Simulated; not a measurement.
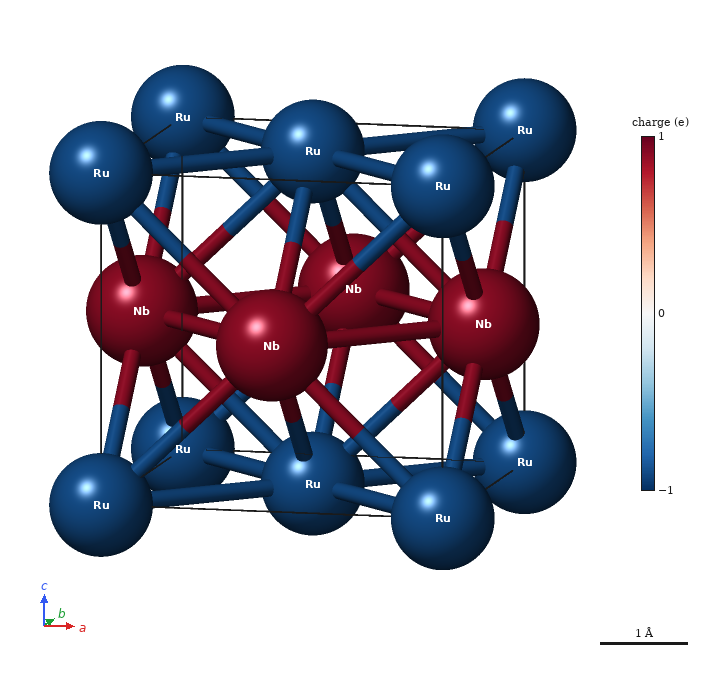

View slightly off an axis, drawn as a ball-and-stick model. Lines trace the edges of the simulation cell. The atoms of this NbRu cell are coloured by their Bader charge.

Setup: DFT, PAW plane waves, PBE; a cutoff energy of 420 eV, an 8×8×9 k-point grid, Fermi-Dirac smearing of 0.1 eV, no spin polarisation.

Describe the charge distribution among the elements.

Answer. Most positive: Nb; most negative: Ru. Charges: about Nb +0.9 e; Ru -0.9 e.

Shown is a generated cell, made by putting these elements into a known structure type (the compound may or may not exist in this form), as it stood before any relaxation. It was the input of a calculation with the program.

The run behind this (4 atoms in its input) took 34 s of wall time on one thread (processor not recorded). The program was a development build.
